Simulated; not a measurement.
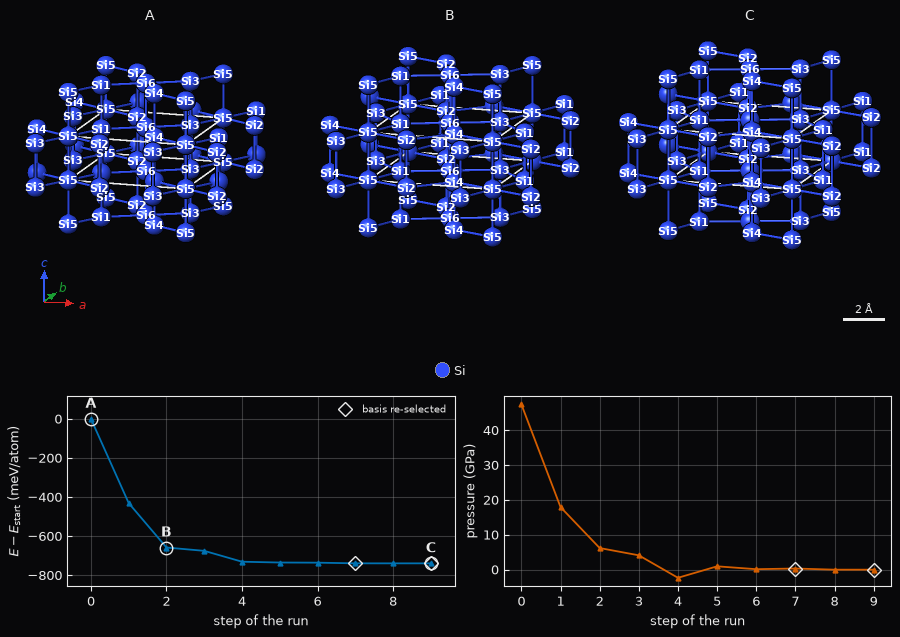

Frames of a relaxation of a crystal of Si (a generated structure, set up in P4/mbm) (coarse preliminary run), marked on the history of the run. A ball-and-stick model of the cell of the calculation, seen slightly off an axis.

Theory: DFT PBE, scalar-relativistic, plane waves, PAW. Settings: plane-wave cutoff 420 eV; k-point mesh 4 × 4 × 8; occupations gaussian; smearing width 0.1 eV; no spin polarisation; cell and atoms relaxed; force threshold 0.04 eV/Å; at most 70 steps.

What happens along the run?

The largest moves relative to the cell, 0.38 Å, are those of Si1, Si2, Si3 and Si4. Si4 goes along [−1 −1 0]. The volume changes by +27.6 %, with a = b 6.038 → 6.357 Å (+5.3 %), c 2.214 → 2.548 Å (+15.1 %). Near-neighbour distances that change, for instance: Si1–Si3 3.019 → 2.413 Å, Si1–Si1 2.214 → 2.548 Å, Si1–Si5 2.224 → 2.477 Å. Bond angles that change, for instance: Si5–Si2–Si6 147.4° → 130.3°. The space group stays P4/mbm (No. 127). After 7 accepted moves (9 points after the start) the energy has fallen by 739 meV per atom. The largest force component goes from 1.1 to 0.0062 eV/Å. The pressure goes from 47.41 to −0.02 GPa. The SCF was repeated twice at an unchanged geometry on a basis and grid sized afresh for the cell, which shifted the energy by 3.4 meV per atom at most. Cost: 19 s on 1 thread of Intel(R) Xeon(R) 6975P-C (Granite Rapids) (shared host), peak memory 0.39 GiB. Energy changes below include the shifts from bases selected anew. From step 0 to 2: Si atoms move most (0.28 Å), volume +21.4 %, energy −658 meV per atom. From step 2 to 9: Si atoms move most (0.10 Å), volume +5.1 %, energy −80.9 meV per atom.
